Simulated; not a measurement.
System: ZrO, space group Fm-3m (No. 225) (one of a set of cubic test structures, which need not be the stable phase).

One of the inputs:
```
crystal:
  lattice:
    - [0.0, 2.282972940221, 2.282972940221]
    - [2.282972940221, 0.0, 2.282972940221]
    - [2.282972940221, 2.282972940221, 0.0]
  atoms:
    - { symbol: Zr, position: [0, 0, 0] }
    - { symbol: O, position: [0.5, 0.5, 0.5] }
kpoints:
  mp_grid: { grid: [13, 13, 13] }
hamiltonian:
  xc: r2scan
  pseudopotentials:
    kind: paw
    paw:
      O: "pseudopotentials/pbe/paw/dft_paw_generated_hard_1/O.paw"
      Zr: "pseudopotentials/pbe/paw/dft_paw_generated_hard_1/Zr.paw"
scf:
  occupations: { method: fermi_dirac, width: 0.1 }
  convergence: { dr2_threshold: "1e-9 eV" }
  max_iter: 300
output:
  forces: true
  stress: true
basis:
  xc_grid: 2
```

Command:
```bash
dft run input.yaml --threads 1
```

Method: equation of state of a cubic crystal from periodic Kohn-Sham density functional theory without spin, third-order Birch-Murnaghan fit to the free energies; pressure corrected for the finite basis (development build). Level: r2SCAN.

| setting | value |
| --- | --- |
| structure type | rock salt |
| atoms in cell | 2 |
| space group number | 225 |
| lattice centring | face-centred primitive |
| k mesh | 13×13×13 |
| occupation method | Fermi–Dirac |
| occupation width | 0.1 eV |
| wave cutoff | 700 eV |
| datasets | hard PAW |
| density tolerance | 1e−09 eV |
| bands | 13 |
| density cutoff ratio | 4 |
| search for lower states | default |
| xc grid level | 2 |

Describe the result: the energy above the lowest point and pressure against volume. The volume takes the values 11.17, 11.53, 11.90, 12.26, 12.63 Å³/atom.

A third-order Birch–Murnaghan fit gives V0 = 11.97 Å³/atom, B0 = 215 GPa and B′ = 4.6. The energy above the lowest point is 40.6 meV/atom at volume 11.17 Å³/atom and 21.6 meV/atom at 12.63 Å³/atom; the lowest computed point is at volume 11.90 Å³/atom (0.0 meV/atom). The pressure falls from 17.5 GPa at volume 11.17 Å³/atom to −10.1 GPa at 12.63 Å³/atom, and changes sign near 11.98 Å³/atom.

```
volume (Å³/atom)  energy above the lowest point (meV/atom)  pressure (GPa)
           11.17                                      40.6            17.5
           11.53                                      11.1             8.7
           11.90                                       0.0             1.3
           12.26                                       4.3            -4.9
           12.63                                      21.6           -10.1
```

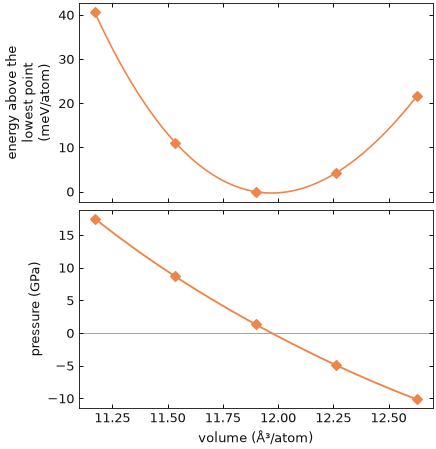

Caveats: cubic model structure, not the ambient form; pseudopotentials made with PBE, not this functional.
